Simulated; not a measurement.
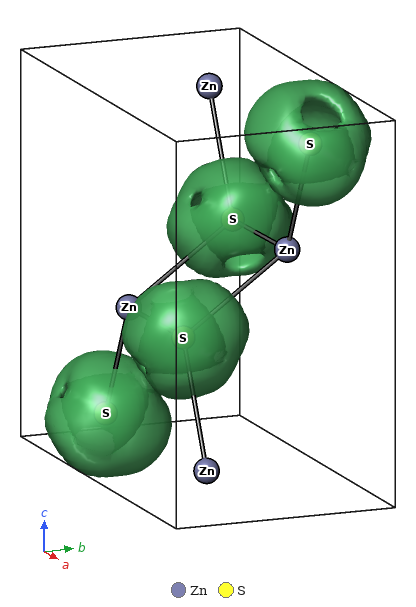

Figure. ZnS. Isosurface of the electron localisation function at 0.8 (green), seen slightly off an axis. Core shells and regions of very low density are left out. Sticks mark near contacts.

Space group Pnma; a cell that goes back to a database of computed crystals (as listed there, or changed since), not necessarily the ambient phase; started from the GeS-62 prototype, which need not be the ambient phase.

All numbers below come from an electronic-structure code, DFT, PBEsol, plane waves, PAW.

In a PAW calculation such maps are meaningful between the atoms, not at the nuclei.

**Where are the electrons localised?**

At this value the surface marks out four regions wrapped around S (the valence shell of each), counted in one cell of 8 atoms. Regions shared between cells count once. Along the contacts the grid gives the following. Zn–S (2.27 Å): the ELF peaks at about 0.90 in the valence shell of S, 0.8 Å from its nucleus, and is about 0.55 at the midpoint. Zn–S (2.33 Å): the ELF peaks at about 0.90 in the valence shell of S, 0.8 Å from its nucleus, and is about 0.55 at the midpoint.

**Metal or insulator at this level of theory?**

It is gapped, with a Kohn–Sham gap of 2.2 eV on the k-point mesh, an upper bound to the gap of this method.

Run time: the PBEsol relaxation behind this (8 atoms in its input) took 4.9 min of wall time on 2 threads of AMD EPYC 7R13 (Zen 3), with a peak memory of 0.69 GiB. Launch command: `dft run input.yaml --threads 2 --pin off --max-ram 29491MiB --backend cpu --events-out ev --progress --plain --runs-dir out`. The host was shared with other jobs. The program was a development build.
